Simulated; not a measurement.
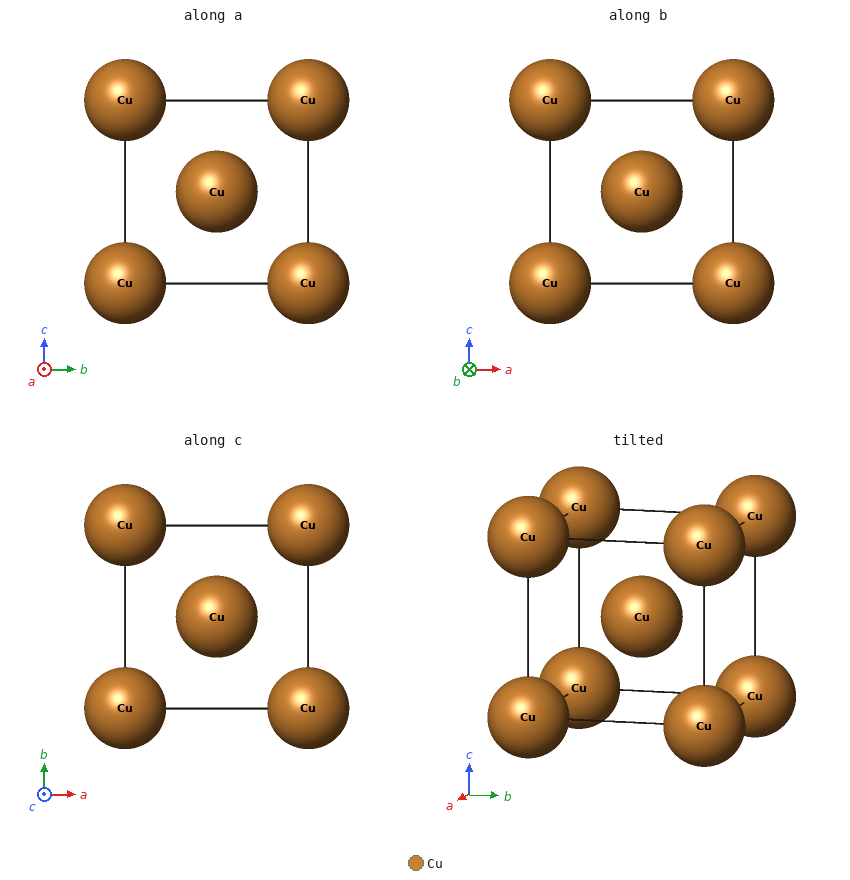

View along the a axis, along the b axis, along the c axis and slightly off an axis, drawn as a spheres-only model. The lines enclose the conventional unit cell; boundary atoms appear with their images.

Lattice parameters: a = 2.8317 Å, b = 2.8317 Å, c = 2.8317 Å, α = 90.000°, β = 90.000°, γ = 90.000°.

### Record the structure as a CIF with its space group and independent sites.

```cif
data_structure
_symmetry_space_group_name_H-M 'I m -3 m'
_symmetry_Int_Tables_number 229
_cell_length_a 2.8317
_cell_length_b 2.8317
_cell_length_c 2.8317
_cell_angle_alpha 90.000
_cell_angle_beta 90.000
_cell_angle_gamma 90.000
_cell_volume 22.71
loop_
_atom_site_label
_atom_site_type_symbol
_atom_site_symmetry_multiplicity
_atom_site_Wyckoff_symbol
_atom_site_fract_x
_atom_site_fract_y
_atom_site_fract_z
_atom_site_occupancy
Cu1 Cu 2 a 0.0000 0.0000 0.0000 1
```

The structure was taken from a structure type filled with this element by a generator (whether the element takes this form wasn't checked). The final geometry of a relaxation with the program, DFT, PBEsol, plane waves (420 eV) with PAW, scalar-relativistic is shown.

Cost: the PBEsol relaxation behind this took 3.1 s on 2 threads of Intel Xeon 6975P-C (Granite Rapids). The host was shared, so the time is rough. The program was a development build.
